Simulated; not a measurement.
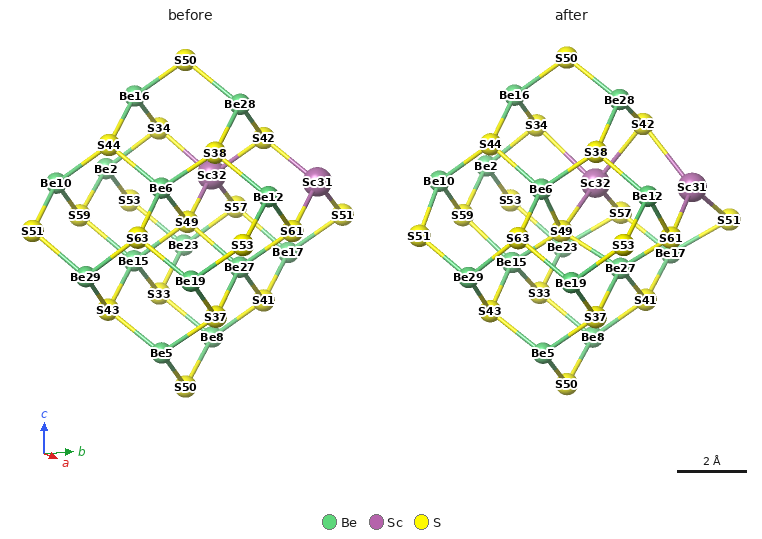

The structure of a defect cell of composition Be30Sc2S32 before (left) and after (right) a relaxation, at one scale.

A ball-and-stick model of the atoms within 5.0 Å of the atom that moves most (axes of the cell of the calculation (origin shifted)), seen slightly off an axis.

The calculation used DFT, PBEsol, PAW, plane waves. Set-up: plane-wave cutoff 420 eV; k-point mesh 1 × 1 × 1; mesh shifted by (0.25, 0.25, 0.25); no spin polarisation; atoms relaxed in a fixed cell; force threshold 0.03 eV/Å; at most 80 steps.

### Summarise the run.

S49 moves most: 0.42 Å along [2 −3 −2]. By element the largest moves are S 0.42 Å, Sc 0.27 Å, Be 0.16 Å. The cell doesn't change. Among the contacts that change: Sc32–S34 2.125 → 2.481 Å, Sc32–S42 2.071 → 2.405 Å, Sc31–Sc32 3.428 → 3.131 Å, Sc32–S49 2.071 → 2.367 Å. Bond angles that change, for instance: S34–Sc32–S42 108.1° → 90.0°, Be27–S49–Sc32 109.4° → 93.7°, Be17–S51–Sc31 107.5° → 92.7°. Over 7 geometry steps the energy falls by 6.675 eV per cell of the calculation. The largest force component goes from 6.9 to 0.014 eV/Å.

The PBEsol relaxation behind this (64 atoms in its input) needed 40 s of wall time on 7 threads of Arm Neoverse V2. The command was `dft run in.yaml --threads 7 --pin off --max-ram 13300MiB --runs-dir r --events-out ev --progress --plain`. The host was shared, so the time is rough. The program was a development build.
